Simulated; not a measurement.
Input

```
crystal:
  lattice:
    - [2.3129992384, 1.3354107329, 4.831]
    - [-2.3129992384, 1.3354107329, 4.831]
    - [0.0, -2.6708214658, 4.831]
  atoms:
    - { symbol: Fe, position: [0.0, 0.0, 0.0], spin: 5.0 }
    - { symbol: Fe, position: [0.5, 0.5, 0.5], spin: -5.0 }
    - { symbol: B, position: [0.25, 0.25, 0.25] }
    - { symbol: B, position: [0.75, 0.75, 0.75] }
    - { symbol: O, position: [0.5479756811, 0.9520243189, 0.25] }
    - { symbol: O, position: [0.25, 0.5479756811, 0.9520243189] }
    - { symbol: O, position: [0.9520243189, 0.25, 0.5479756811] }
    - { symbol: O, position: [0.4520243189, 0.0479756811, 0.75] }
    - { symbol: O, position: [0.75, 0.4520243189, 0.0479756811] }
    - { symbol: O, position: [0.0479756811, 0.75, 0.4520243189] }
magnetization:
  spin_polarized: true
kpoints:
  mp_grid: { grid: [12, 12, 12] }
scf:
  occupations: { method: fermi_dirac, width: 0.05 }
hamiltonian:
  xc: pbe
  pseudopotentials: { kind: paw }
output:
  forces: true
  stress: true
  populations: true
  efg:
    quadrupole_moments_barn: { Fe: 0.16, B: 0.04059, O: -0.02558 }
    contact_densities: true
  write_density: true
  write_potential: true
  elf: true
  volumetric_format: npy
```

Run with:

```sh
dft run input.yaml --threads 4 --pin off --max-ram 10240MiB --backend cpu --events-out ev --progress --plain --runs-dir out
```

Below, planes, directions and counts refer to the cell of the magnetic structure (a = 4.63 Å, b = 4.63 Å, c = 14.49 Å, α = 90.00°, β = 90.00°, γ = 120.00°).

Space group R-3c; computed pressure about 5 GPa in this cell; spin-polarised.

The calculation used an electronic-structure code, DFT, PBE, plane-wave PAW, default files, scalar-relativistic.

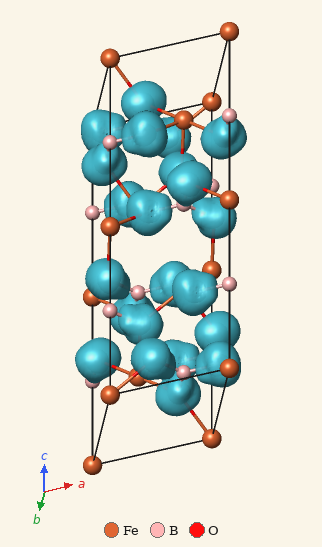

FeBO3. Isosurface of the ELF at 0.75 (cyan), seen at an oblique angle. Only the valence region is drawn (cores and ρ < 0.01 e/Å³ removed). Sticks mark near contacts.

Core electrons are frozen (PAW), and the valence fields are smoothed inside the atomic spheres.

**Where are the electrons localised?**

At this value the surface marks out 18 regions on O in which the atom's valence shell and bonds are merged, counted in one cell of 30 atoms. Any copies at cell faces, edges or corners count once. Profiles from the grid: B–O (1.38 Å): the ELF peaks at about 0.90 between the atoms, as expected for a polar covalent bond. Fe–O (2.03 Å): the ELF peaks at about 0.85 in the valence shell of O, 0.6 Å from its nucleus, and is about 0.20 at the midpoint: no shared electron pair shows on this line.

Time and hardware: the run behind this (10 atoms in its input) took 78 s of wall time on 4 threads of Intel Xeon Platinum 8259CL (Skylake/Cascade Lake), with a peak memory of 2 GiB. The host was shared with other jobs. The program was a development build.
